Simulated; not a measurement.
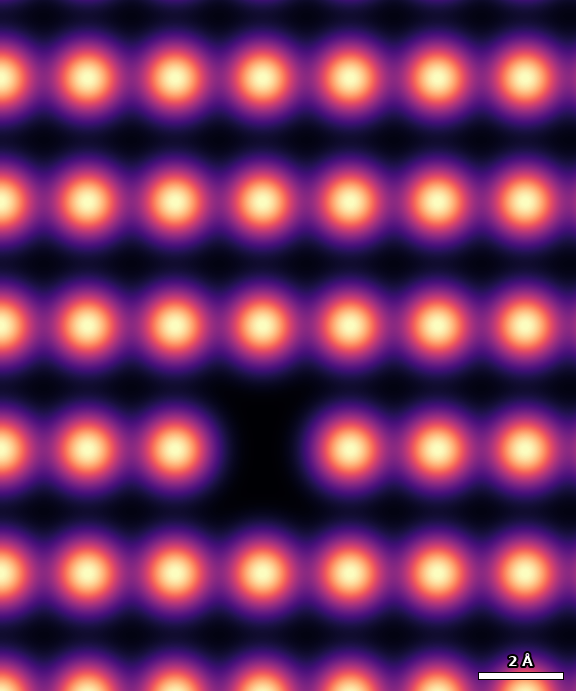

Z-contrast image of Sc (Pm-3m, No. 221) along [110]. Simulation: incoherent imaging, intensity Z^1.7 per atom, probe width 1.30 Å, thin sample. The display is stretched by a gamma of 0.8; percentages refer to the linear signal.

The sample is 1 repeat (4.3 Å) thick. One point defect was put into the perfect crystal, without relaxing the atoms around it. Brightness is counted from the darkest point of the image. Host structure: the geometry given to an electronic-structure calculation, possibly off equilibrium; the starting structure was generated, so it need not be a known form of this composition.

Question: Where is the defect (in Å from the left and the top edge), and what does its contrast suggest?

Answer: At about 6 Å from the left and 11 Å from the top. The column has all but vanished there, which points to a vacancy or a much lighter atom. The column holds 1 atom (Sc) through the sample, and one Sc atom is missing, so its peak vanishes.

Cost: the run behind this took 1.3 s (wall time) on 2 threads (processor not recorded). The program was a development build.
